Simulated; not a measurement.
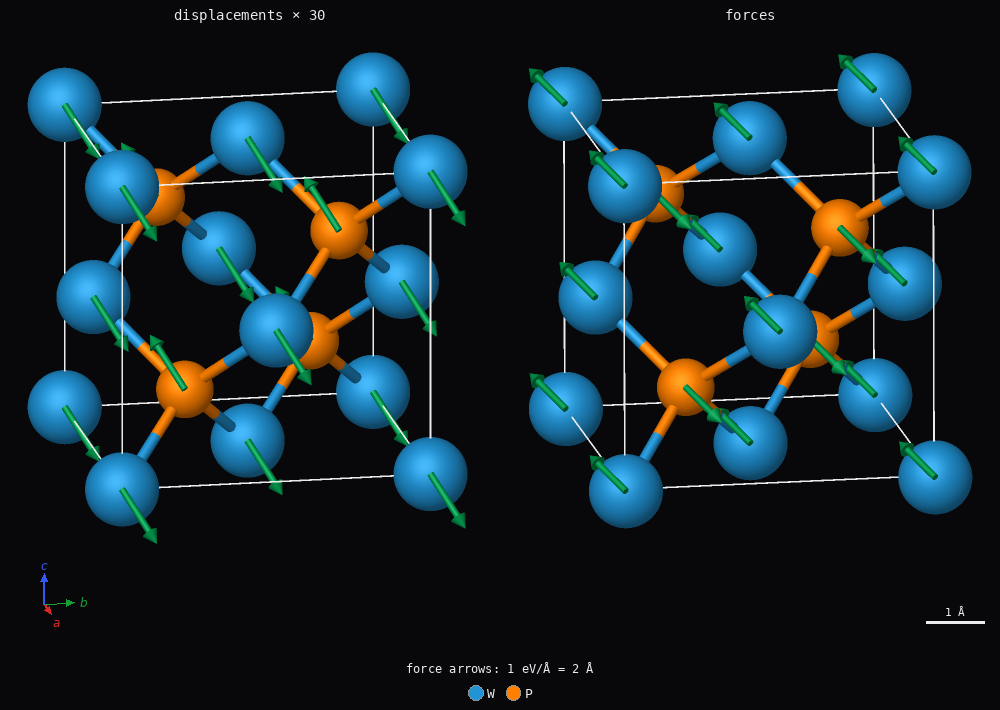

Left: solid PW (built on the zincblende type), with green arrows for the displacements applied to it (without the part that the change of the cell carries along). Right: the displaced structure with the computed forces. Besides, the cell is strained by +1.1 % roughly along [1 2 −3], +0.4 % along [1 2 2], −2.0 % roughly along [2 −1 0] (volume −0.5 %). A ball-and-stick model of the conventional cell (4 times the calculation's cell), seen slightly off an axis. Lengths and directions refer to the drawn axes.

The calculation used an electronic-structure code, DFT PBE, scalar-relativistic, plane waves, PAW. Settings: plane-wave cutoff 420 eV; k-point mesh 12 × 12 × 12; occupations gaussian; smearing width 0.05 eV; no spin polarisation.

> Where do the forces point?

Atoms are displaced by 0.04 Å relative to the cell: P 0.04 Å along [−2 −2 3], W 0.04 Å along [2 2 −3]. No relaxation follows. Some distances before and after: P–W 2.348 → 2.295 to 2.370 Å. The space group (tolerance 0.01 Å) goes from F-43m (No. 216) to P1 (No. 1). The energy changes by less than 1 meV per atom. Pressure: 0.0 GPa before, 0.7 GPa after. The principal stresses (compression positive) are 7.8 GPa along [1 1 −1], −2.2 GPa along [3 −1 2], −3.6 GPa along [1 −3 −2]. The largest forces, 0.53 eV/Å, act on W and P; on the P atom it points along [2 1 −1]. The forces mostly point back along the displacements (cosine −0.93).

Cost: of two timed runs behind this (PBE single point; inputs of 2 atoms), the shorter took 1.9 s of wall time and the longer 18 s, on 2 threads of Arm Neoverse V2. Launch command: `dft run input.yaml --threads 2 --pin off --max-ram 2662MiB --backend cpu --events-out ev --progress --plain --runs-dir out`. The hosts were shared with other jobs. The program was a development build.
